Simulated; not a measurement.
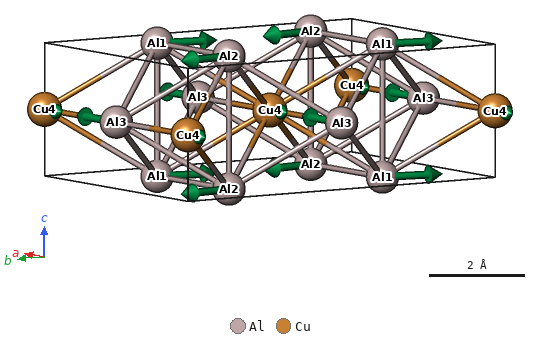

The lowest optical mode of crystalline Al₃Cu (a generated structure), space group Cmmm (No. 65), at the zone centre. The green arrows are the displacements of the atoms (eigenvector over the root of the mass), of arbitrary overall length and sign. A ball-and-stick model of the conventional cell (2 times the calculation's cell), seen from a free direction. Lengths and directions refer to the drawn axes.

Theory: DFT PBE, scalar-relativistic, plane waves, PAW.

Input file:
```yaml
crystal:
  lattice:
    - [2.7413553292, -3.8957402507, 0.0]
    - [2.7413553292, 3.8957402507, 0.0]
    - [0.0, 0.0, 2.8330782205]
  atoms:
    - { symbol: Al, position: [0.0, 0.5, 0.0] }
    - { symbol: Al, position: [0.5, 0.0, 0.0] }
    - { symbol: Al, position: [0.5, 0.5, 0.5] }
    - { symbol: Cu, position: [0.0, 0.0, 0.5] }
basis:
  ecutwfc: 420
kpoints:
  mp_grid: { grid: [10, 10, 16] }
hamiltonian:
  xc: pbe
scf:
  occupations: { method: fermi_dirac, width: 0.15 }
output:
  eigenvalues: true
phonons:
  method: dfpt
  eigenvectors: true
```

Launched with:
```bash
dft run input.yaml --threads 1 --pin off --max-ram 3072MiB --backend cpu --events-out ev --progress --plain --runs-dir out
```

The frequencies depend somewhat on the k-mesh and the smearing.

Question: Is the structure stable against all modes at this point?

Answer: Yes: this softest mode has a real frequency, and so have all others here. That speaks for this wave vector alone: the rest of the zone isn't judged here. This is the B₃u mode at 98 cm⁻¹, the lowest optical level, infrared-active by symmetry. The kinetic energy is shared as Al 93 %, Cu 7 %. In this calculation the crystal has no gap, so free carriers would screen its infrared response.

Timing: the PBE phonon run behind this needed 6.4 min (wall time) on one thread of Arm Neoverse V2, with a peak memory of 1.7 GiB. The host was shared, and the program was a development build.
